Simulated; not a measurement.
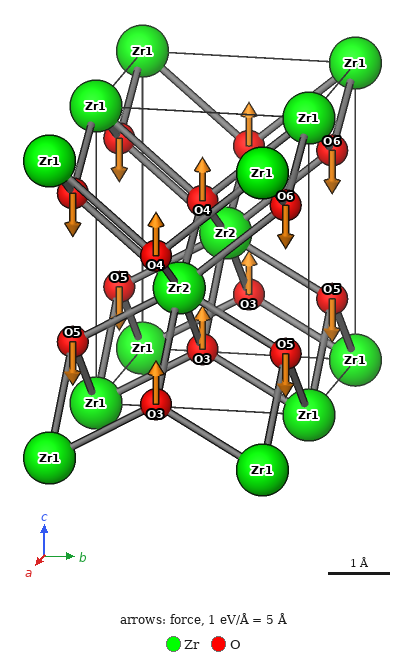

Starting geometry of solid ZrO$_{2}$ (a generated structure, set up in P4_2/nmc) with the computed forces as orange arrows. Style: ball-and-stick. Shown: the cell of the calculation, repeated 2 × 1 × 1 with one cell outlined, slightly off an axis.

Computed with an electronic-structure code, DFT, PBE, plane-wave PAW, default files, scalar-relativistic, frozen cores. Settings: plane-wave cutoff 420 eV; k-point mesh 8 × 8 × 6; occupations fermi dirac; smearing width 0.02 eV; no spin polarisation; potentials kind: paw, frozen_core: stored; atoms relaxed in a fixed cell; force threshold 0.02 eV/Å; at most 60 steps.

**Is this structure relaxed? If not, where do the atoms go?**

It isn't relaxed: the largest force vector, on O atoms, is 0.15 eV/Å. The atoms end up moving mostly along the starting forces (cosine between the two patterns 1.00). After 2 accepted moves (3 points after the start) the energy has fallen by 10.0 meV per cell of the calculation. Largest force component: 0.15 eV/Å at the start, 0.012 eV/Å at the end. 1 step only repeated the SCF at the same geometry. The largest moves, 0.032 Å, are those of O3, O4, O5 and O6. O4 goes along +c. Zr stays in place. The cell doesn't change. Near-neighbour distances that change, for instance: Zr1–O4 2.352 → 2.332 Å, Zr1–O3 2.068 → 2.083 Å. The space group stays P4_2/nmc (No. 137).

Time and hardware: the run behind this (6 atoms in its input) took 65 s on one thread of Intel Xeon at 2.5 GHz (Skylake/Cascade Lake), with a peak memory of 0.43 GiB. The command was `dft run input.yaml --threads 1 --pin off --max-ram 3072MiB --backend cpu --events-out ev --progress --plain --runs-dir out`. The host was shared, and the program was a development build.
